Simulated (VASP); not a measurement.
# Mending a single-point calculation on InP

System: InP (F-43m, 2 atoms in the cell).
Method of run 1: DFT, plane waves, PAW, settings varied from a r2SCAN run (VASP 6.6.1).

The structure was built on a prototype by a generator. Some settings of this run were made unusual or wrong on purpose. The geometry comes from this level: r2SCAN (a point of a series of strains). 

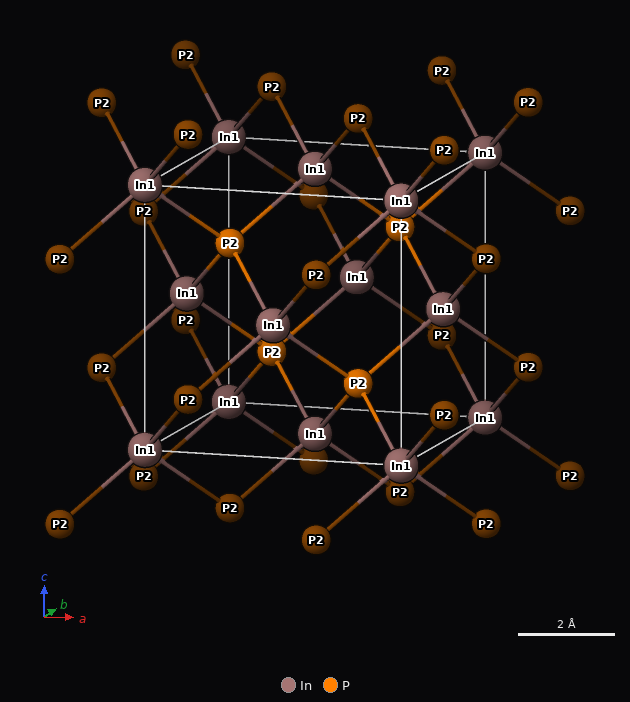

The structure (ball-and-stick view of the cell 4 times as large as that of the calculation, set on its symmetry axes, seen slightly off an axis; neighbours outside the cell are drawn fainter; atoms are numbered from 1 in the order of the input). Near neighbours in the crystal (not all of them lie inside the picture): In has 4 P at 2.46 Å; P has 4 In at 2.46 Å.

**INCAR, run 1**
```
ENCUT = 520.000000
SIGMA = 0.010000
EDIFF = 1.00e-07
ALGO = Normal
METAGGA = R2SCAN
PREC = Accurate
IBRION = -1
ISIF = 2
ISMEAR = 0
NBANDS = 16
NSW = 0
LASPH = .TRUE.
LCHARG = .FALSE.
LWAVE = .FALSE.
LREAL = .FALSE.
NELM = 88
NELECT = 21
```

**KPOINTS, run 1**
```
KPOINTS created by Atomic Simulation Environment
0
Gamma
8 8 8
0 0 0
```

**POSCAR, run 1**
```
In P
 1.0000000000000000
     0.0000000000000000    2.8356361294000001    2.8356361294000001
     2.8356361294000001    0.0000000000000000    2.8356361294000001
     2.8356361294000001    2.8356361294000001    0.0000000000000000
 In  P
   1   1
Cartesian
  0.0000000000000000  0.0000000000000000  0.0000000000000000
  1.4178180647000000  1.4178180647000000  1.4178180647000000
```

Launched with:
```bash
mpirun -np 1 vasp_std
```

Hardware: 1 CPU thread, shared host.

**OSZICAR and lines of OUTCAR (run 1)**
```
N       E                     dE             d eps       ncg     rms          rms(c)
DAV:   1     0.138571415708E+03    0.13857E+03   -0.10240E+04   928   0.156E+03
DAV:   2    -0.389310140998E+00   -0.13896E+03   -0.13626E+03  1072   0.361E+02
DAV:   3    -0.916802733266E+01   -0.87787E+01   -0.87292E+01  1160   0.879E+01
DAV:   4    -0.937557069529E+01   -0.20754E+00   -0.20749E+00  1232   0.140E+01
DAV:   5    -0.938566091333E+01   -0.10090E-01   -0.10090E-01  1344   0.260E+00    0.140E+01
DAV:   6    -0.505483853115E+01    0.43308E+01   -0.48115E+00  1136   0.220E+01    0.782E+00
DAV:   7    -0.501354390097E+01    0.41295E-01   -0.44410E-01  1184   0.419E+00    0.369E+00
DAV:   8    -0.499547200865E+01    0.18072E-01   -0.16856E-02  1360   0.111E+00    0.679E-01
DAV:   9    -0.499542367159E+01    0.48337E-04   -0.11406E-03  1280   0.281E-01    0.241E-01
DAV:  10    -0.499558213076E+01   -0.15846E-03   -0.26345E-04  1168   0.166E-01    0.662E-02
DAV:  11    -0.499562714372E+01   -0.45013E-04   -0.68182E-05  1216   0.566E-02    0.217E-02
DAV:  12    -0.499564322898E+01   -0.16085E-04   -0.31431E-05  1160   0.513E-02    0.103E-02
DAV:  13    -0.499564351081E+01   -0.28183E-06   -0.19470E-06  1240   0.102E-02    0.503E-03
DAV:  14    -0.499564321760E+01    0.29321E-06   -0.19349E-06  1064   0.110E-02    0.218E-03
DAV:  15    -0.499564326478E+01   -0.47178E-07   -0.42590E-08   896   0.133E-03
   1 F= -.49956433E+01 E0= -.49955253E+01  d E =-.235957E-03
[... from OUTCAR:]
   NELECT =      21.0000    total number of electrons
 E-fermi :   9.6759
  free  energy   TOTEN  =        -4.9956432648 eV
  energy  without entropy=       -4.9954073081  energy(sigma->0) =       -4.99552529
```

What should be changed in this input?

Answer. Some settings of this run were drawn to be unusual or wrong (NELM = 88; NELECT changed by +3 from the neutral count). It converged; results that depend on the unusual settings are not reference values.

A run of the same system that converges differs from this input as follows (lines with − go, lines with + come):
```diff
+NELM = 120
-NELM = 88
-NELECT = 21
```

**OSZICAR and lines of OUTCAR (run 2)**
```
N       E                     dE             d eps       ncg     rms          rms(c)
DAV:   1     0.881708114481E+02    0.88171E+02   -0.85822E+03   928   0.131E+03
DAV:   2    -0.283169876384E+02   -0.11649E+03   -0.11185E+03  1072   0.313E+02
DAV:   3    -0.355271553768E+02   -0.72102E+01   -0.71795E+01  1160   0.770E+01
DAV:   4    -0.357151088049E+02   -0.18795E+00   -0.18790E+00  1232   0.129E+01
DAV:   5    -0.357248810059E+02   -0.97722E-02   -0.97720E-02  1344   0.244E+00    0.889E+00
DAV:   6    -0.321389670640E+02    0.35859E+01   -0.16399E+00  1192   0.304E+01    0.449E+00
DAV:   7    -0.321105498194E+02    0.28417E-01   -0.31253E-01  1136   0.401E+00    0.286E+00
[...]
       N       E                     dE             ncg
DAV:   1     0.120229377430E+04   -0.29525E+04      192
DAV:   2     0.503792870931E+03   -0.69850E+03      232
DAV:   3     0.458050573606E+03   -0.45742E+02      232
DAV:   4     0.456841236597E+03   -0.12093E+01      296
DAV:   5     0.456810573245E+03   -0.30663E-01      240
DAV:   6     0.456809915652E+03   -0.65759E-03      296
DAV:   7     0.456809897923E+03   -0.17728E-04      248
DAV:   8     0.456809897508E+03   -0.41548E-06      296
DAV:   9     0.456809897500E+03   -0.75686E-08      192
[... from OUTCAR:]
   NELECT =      18.0000    total number of electrons
 E-fermi :   6.2483
  free  energy   TOTEN  =       -32.1185405887 eV
  energy  without entropy=      -32.1185405887  energy(sigma->0) =      -32.11854059
```

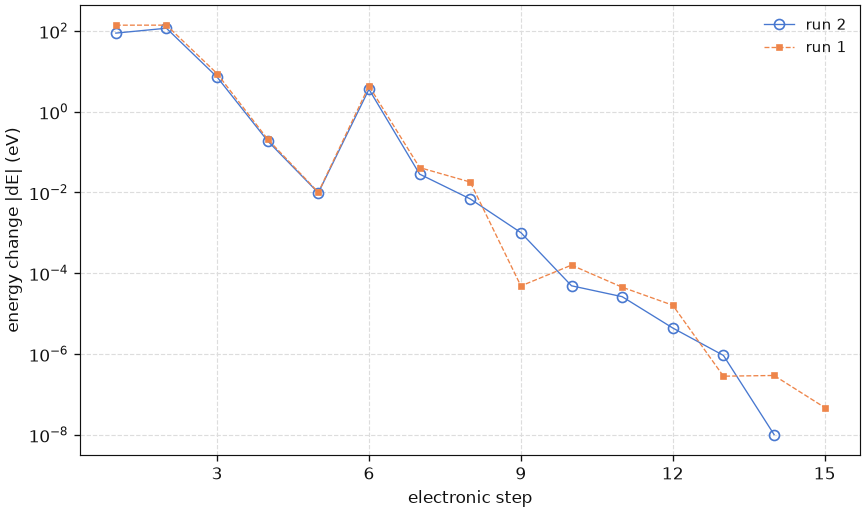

Convergence of the two runs: energy change |dE| against the electronic step. Run 2 takes 14 steps in all, and run 1 takes 15.

**The two runs side by side**

| quantity | run 1 | run 2 |
| --- | --- | --- |
| outcome | converged | converged |
| free energy per atom (eV) | −2.4978 | −16.0593 |
| gap on the mesh (eV) | – | 1.74 |
| pressure (GPa) | 147.98 | 10.81 |
| largest force (eV/Å) | 0.000 | 0.000 |
| SCF iterations | 15 | 14 |
| irreducible k-points | 29 | 29 |

The total energies belong to different systems, so their difference says nothing on which is more stable or more accurate. The pressure goes from 147.98 to 10.81 GPa. A charged cell is computed with a uniform neutralising background, so its energy and pressure depend on the cell and aren't those of a real crystal. The SCF takes 14 iterations against 15.

Notes on run 2: The cell is under a pressure of 10.8 GPa at this level, so it is not at its volume of zero pressure.

Run times: of two timed runs behind this (inputs of 2 atoms), the shorter took 79 s of wall time and the longer 93 s, on one MPI rank of Intel Xeon Platinum 8488C. Among them: r2SCAN single point, 93 s. The machines were shared with other jobs, which can slow a run.
